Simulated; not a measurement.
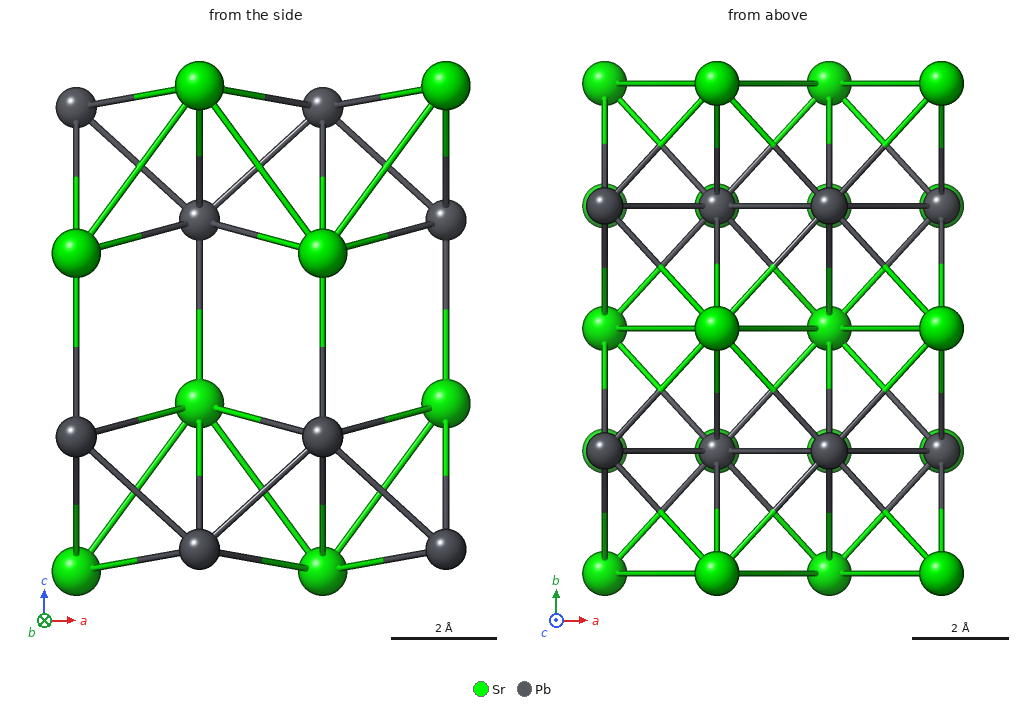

A ball-and-stick picture of a periodic slab, seen from the side and from above. The surface normal points up in side views; the vacuum is left out. 2×2 cells are drawn in the plane, with atoms at the edges repeated.

The cell holds 4 Sr, 4 Pb. The slab was cut from bulk SrPb (Cmcm).

What is the slab's thickness, atom centre to atom centre?

Answer. About 9 Å from the lowest to the highest atom.

Along which plane was the crystal cut?

Answer. (0 1 0).

The calculation: unnamed code, DFT PBE, scalar-relativistic, plane waves, PAW, with 420 eV cutoff, k-mesh 8×7×1, Gaussian smearing of 0.1 eV, no spin polarisation.

How much energy takes an electron from the Fermi level to the vacuum on each side?

Answer. 2.33 eV on both faces.

The structure comes from a structure type filled with these elements by a generator (whether the compound takes this form wasn't checked); a slab was cut from it. The atoms were relaxed in a fixed cell with DFT PBE, scalar-relativistic, plane waves, PAW.

Time and hardware: the PBE relaxation behind this (8 atoms in its input) needed 3.2 min of wall time on 2 threads of Arm Neoverse V2, with a peak memory of 1 GiB. The host was shared with other jobs. The program was a development build.
